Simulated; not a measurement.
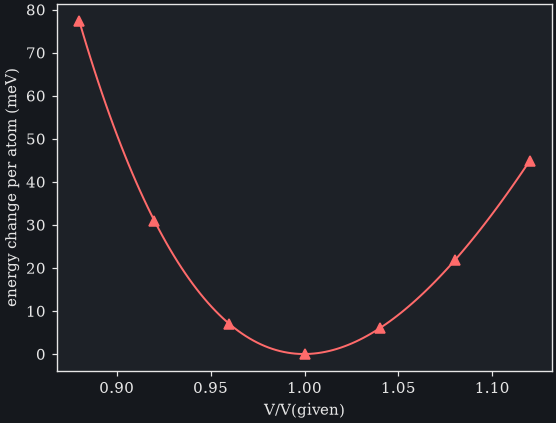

The picture above shows the energy change per atom against V/V(given).

Computed with an electronic-structure code: plane-wave DFT, scalar-relativistic PAW made under PBE with cores redone for the functional, no dispersion; the given relaxed cell is scaled uniformly, energy at zero smearing counts from the unscaled cell, pressure at the given Fermi-Dirac smearing is positive in compression. Level: LDA, no spin polarisation.

Q: For which of these solids was it computed?
A. Tl, Fd-3m (No. 227), 38.4 Å³/atom
B. Cd, P6/mmm (No. 191), 20.5 Å³/atom
C. Ru, P6/mmm (No. 191), 13.4 Å³/atom

A: B, Cd: energy change per atom from 0.00 meV to 77.39 meV, V0 20.52 Å³/atom, B0 62.9 GPa. The others give: Tl, energy change per atom from 0.00 meV to 52.35 meV, V0 38.38 Å³/atom, B0 23.6 GPa; Ru, energy change per atom from 0 meV to 262 meV, V0 13.39 Å³/atom, B0 346 GPa.

Time and hardware: 21 timed runs behind this (inputs of 2 to 3 atoms) took 1.8 to 6.3 s of wall time each (median 3.2 s), on 2 threads (processor not recorded). The program was a development build.
